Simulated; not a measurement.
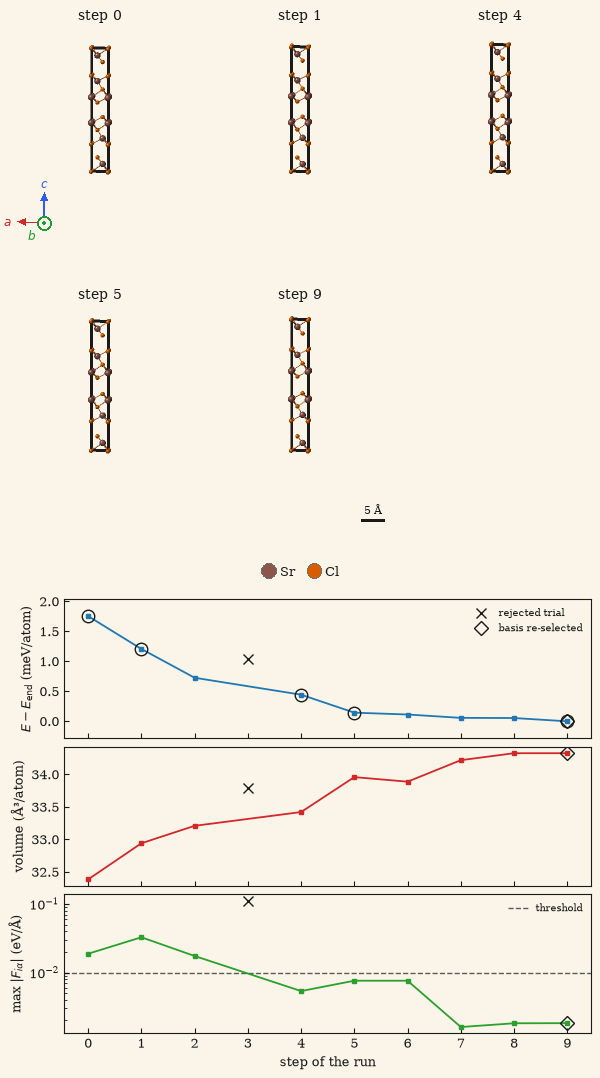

Frames of a relaxation of solid Sr2Cl3 (built on the tetradymite_166 type), marked on the history of the run. A ball-and-stick model of the conventional cell (3 times the calculation's cell), seen from a free direction. Lengths and directions refer to the drawn axes.

Case: tetradymite type (R-3m, No. 166).

Theory: DFT PBE, scalar-relativistic, plane waves, PAW. Set-up: plane-wave cutoff 420 eV; k-point mesh 12 × 12 × 12; occupations gaussian; smearing width 0.1 eV; no spin polarisation; cell and atoms relaxed; force threshold 0.01 eV/Å; at most 80 steps.

Question: What happens along the run?

Answer: The largest moves relative to the cell, 0.18 Å, are those of Cl atoms. Largest moves by element: Cl 0.18 Å, Sr 0.11 Å. The volume changes by +6.0 %, with a = b 4.499 → 4.495 Å (−0.1 %), c 27.712 → 29.433 Å (+6.2 %). The space group stays R-3m (No. 166). The energy falls by 1.8 meV per atom in 7 accepted moves (9 points after the start). The largest force component goes from 0.019 to 0.0018 eV/Å. Pressure: 0.13 GPa at the start and 0.01 GPa at the end. The line search rejected the trial step at point 3 of the run, counted from 0. The SCF was repeated once at an unchanged geometry on a basis and grid sized afresh for the cell, which shifted the energy by 0.1 meV per atom at most. Energy changes below include the shifts from bases selected anew. From step 0 to 1: Cl atoms move most (0.07 Å), volume +1.7 %, energy −0.5 meV per atom. From step 1 to 4: Cl atoms move most (0.02 Å), volume +1.5 %, energy −0.8 meV per atom. From step 4 to 5: Cl atoms move most (0.04 Å), volume +1.6 %, energy −0.3 meV per atom. From step 5 to 9: Cl atoms move most (0.04 Å), volume +1.1 %, energy −0.1 meV per atom.

Limits of the set-up: an odd number of electrons was run without spin polarisation, which fails if the electron would localise.

Timing: the PBE cell relaxation behind this (5 atoms in its input) took 3.7 min of wall time on one thread of Intel Xeon 6975P-C (Granite Rapids), with a peak memory of 0.9 GiB. Command: `dft run input.yaml --threads 1 --pin off --max-ram 2560MiB --backend cpu --events-out ev --progress --plain --runs-dir out`. The host was shared, so the time is rough. The program was a development build.
